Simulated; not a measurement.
**LiTaO2: density, localisation and related maps**

Input

```
crystal:
  lattice:
    - [3.3852379623, 0.0, 0.0]
    - [-1.6926189811, 2.9317020732, 0.0]
    - [0.0, 0.0, 5.1620595931]
  atoms:
    - { symbol: Li, position: [0.0, 0.0, 0.0] }
    - { symbol: Ta, position: [0.0, 0.0, 0.5], spin: 0.9 }
    - { symbol: O, position: [0.3333333333, 0.6666666667, 0.0] }
    - { symbol: O, position: [0.6666666667, 0.3333333333, 0.0] }
basis:
  ecutwfc: 420
kpoints:
  mp_grid: { grid: [18, 18, 10] }
  band_path:
    path:
      - [[0.0, 0.0, 0.0], [0.5, 0.0, 0.0], [0.33333333, 0.33333333, 0.0], [0.0, 0.0, 0.0], [0.0, 0.0, 0.5], [0.5, 0.0, 0.5], [0.33333333, 0.33333333, 0.5], [0.0, 0.0, 0.5]]
      - [[0.5, 0.0, 0.5], [0.5, 0.0, 0.0]]
      - [[0.33333333, 0.33333333, 0.5], [0.33333333, 0.33333333, 0.0]]
    npoints: 14
hamiltonian:
  xc: pbe
scf:
  occupations: { method: gaussian, width: 0.1 }
  n_extra_bands: 10
output:
  forces: true
  stress: true
  eigenvalues: true
  populations: true
  dos: { projected: true, de: 0.02, nscf_kmesh: { grid: [22, 22, 12] } }
  bader: true
  write_density: true
  write_potential: true
  elf: true
  volumetric_format: npy
magnetization:
  spin_polarized: true
checkpoint:
  read: start.run
  write: ck
  compress: false
  write_wavefunctions: false
  write_every: 100000
```

Launched as:

```sh
dft run input.yaml --threads 1 --pin off --max-ram 2048MiB --backend cpu --events-out ev --progress --plain --runs-dir out
```

Below, planes, directions and counts refer to the conventional cell (a = 3.39 Å, b = 3.39 Å, c = 5.16 Å, α = 90.00°, β = 90.00°, γ = 120.00°).

Space group P6/mmm; a structure generated by program, which may or may not match a known phase; spin-polarised.

The calculation used an electronic-structure code, DFT PBE, scalar-relativistic, plane waves, PAW.

Core electrons are frozen (PAW), and the valence fields are smoothed inside the atomic spheres.

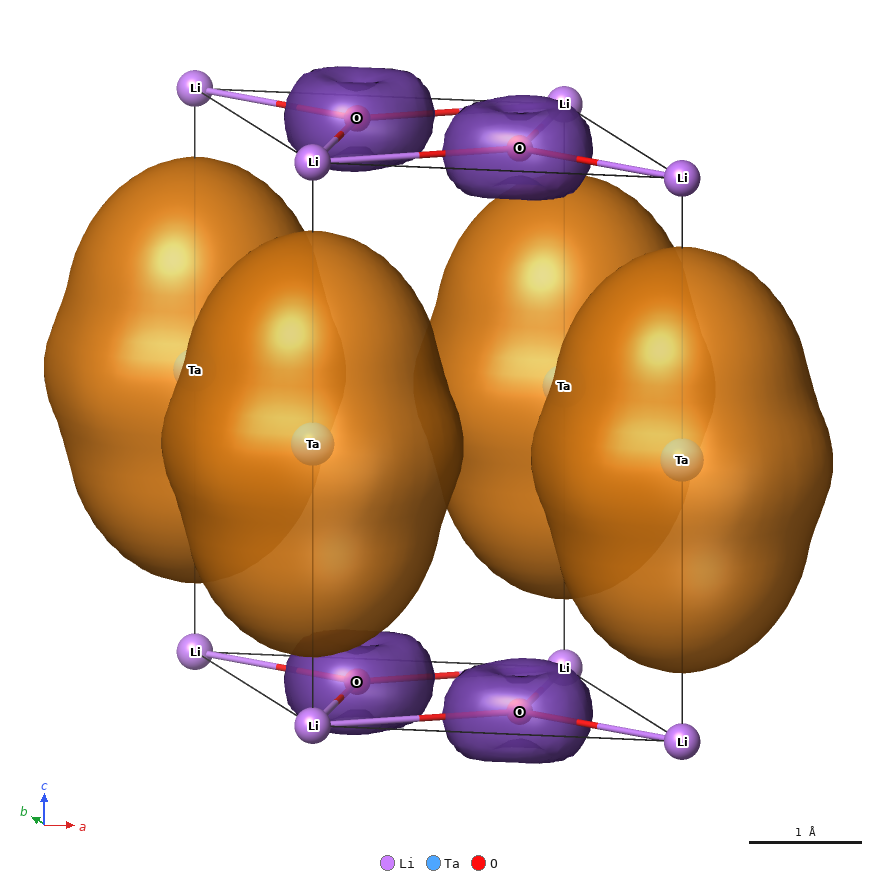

Figure 1. Isosurfaces of the magnetisation density (up minus down) at +0.03 (orange) and −0.03 e/Å³ (purple), seen slightly off an axis. Sticks mark near contacts.

Q: Where is the spin, and how is it ordered?

A: The largest spin moments sit on Ta: +0.8 μB in one cell of 4 atoms, with smaller moments on O (up to −0.08 μB): parallel main moments, as they must be, since the calculation's own cell holds one magnetic site. The cell of the calculation (4 atoms) carries 1.3 μB of net spin moment.

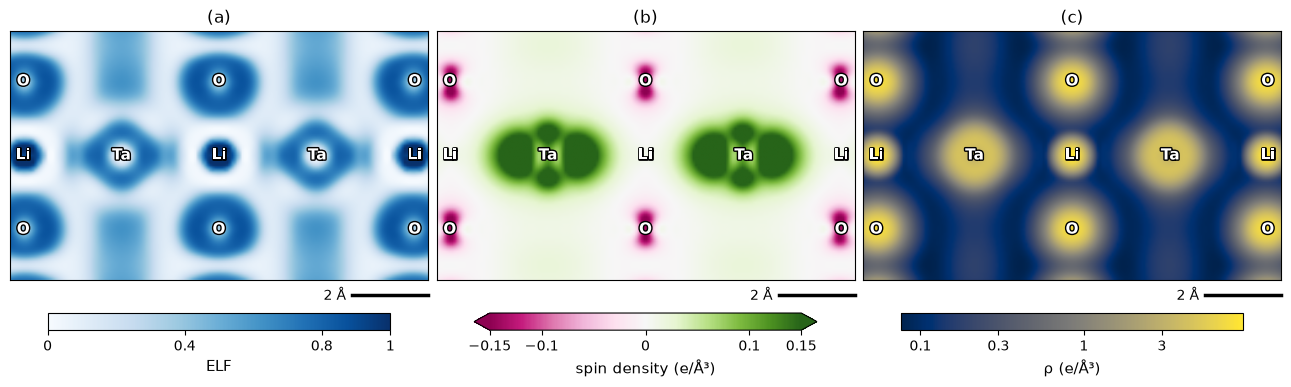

Figure 2. (a) electron localisation function; (b) spin density (up minus down); (c) valence charge density (pseudo) on the (110) plane of the conventional cell.

Q: What do the fields say about this system?

A: The plane passes through Li, Ta and O nuclei. Li–O (1.95 Å): the density is about 0.34 e/Å³ at the midpoint; the ELF peaks at about 0.80 in the valence shell of O, 0.6 Å from its nucleus, and is about 0.40 at the midpoint. Li–Ta (2.58 Å): ρ at the midpoint is about 0.24 e/Å³; the ELF is about 0.55 at the midpoint. Between the atoms the lowest density in this plane is 0.08 e/Å³. The features right at Li and Ta lie inside the PAW spheres, where the map follows smoothed inner orbitals and isn't to be read closely.

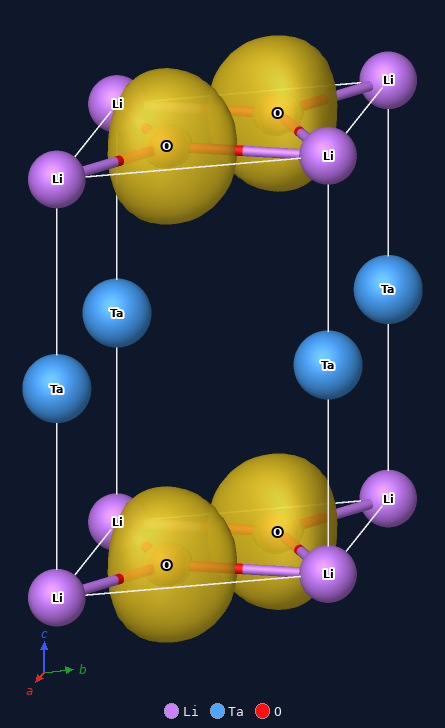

Figure 3. Isosurface of the ELF at 0.65 (yellow), seen slightly off an axis. Only the valence region is drawn (cores and ρ < 0.01 e/Å³ removed). Sticks mark near contacts.

Q: Describe the localisation domains.

A: The surface consists of two regions wrapped around O (the valence shell of each), counted in one cell of 4 atoms. Regions shared between cells count once.

Q: Does the calculation make it a metal, or give it a gap?

A: It has no gap at the Fermi level in this calculation; for some compounds with open d or f shells that is a failure of the functional, or of the magnetic order tried, and not a property.

Q: How much charge does the calculation move between the atoms?

A: Electrons move from Li and Ta towards O. Bader charges: Li +0.84, Ta +0.52 and O −0.68 e.

Time and hardware: the run behind this (4 atoms in its input, 2 SCF iterations) took 69 s on one thread of Arm Neoverse V1, with a peak memory of 0.62 GiB. The host was shared, so the time is rough. The program was a development build.
